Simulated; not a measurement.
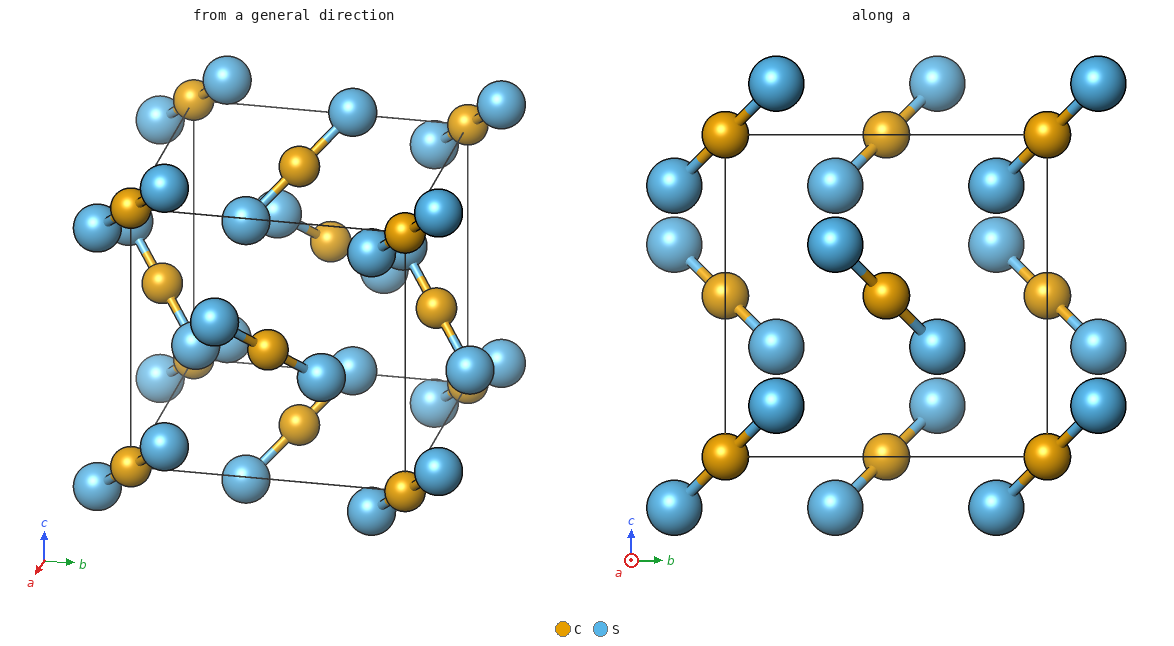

Drawn in the ball-and-stick manner and seen from a general direction and along the a axis. The lines enclose the conventional unit cell; boundary atoms appear with their images. Finite groups of bonded atoms are drawn whole.

Edges and angles: a = 5.620 Å, b = 5.620 Å, c = 5.620 Å, α = 90.00°, β = 90.00°, γ = 90.00°.

Bond cut-offs: C–S up to 2.10 Å (cut-off distances).

Question: What composition does the cell have?

Answer: CS2. The cell holds 4 C, 8 S, counting shared atoms by their share.

Question: What space-group symmetry does the structure have?

Answer: Pa-3 (No. 205), with C on 4a and S on 8c.

Question: Which atoms are bonded to S?

Answer: One C at about 1.5 Å.

Question: What does the coordination shell of C look like?

Answer: Two S in a linear arrangement at about 1.5 Å.

Question: How far does the bonding extend?

Answer: The bonds build separate CS2 groups.

The structure was taken from a structure as deposited in the Crystallography Open Database, with elements exchanged, so it need not be a known form of the compound. The atoms were relaxed in a fixed cell with the program, DFT, PBE, plane-wave PAW, scalar-relativistic, frozen cores.

At this level of theory the cell isn't at rest (compressed, at 24 GPa), so its distances can differ from those at equilibrium, the more so the softer the solid.

Time and hardware: the run behind this (12 atoms in its input) took 25 s of wall time on one thread of Intel Xeon Platinum 8488C (Sapphire Rapids), with a peak memory of 0.47 GiB. The command was `dft run input.yaml --threads 1 --pin off --max-ram 3072MiB --backend cpu --events-out ev --progress --plain --runs-dir out`. The host was shared, so the time is rough. The program was a development build.
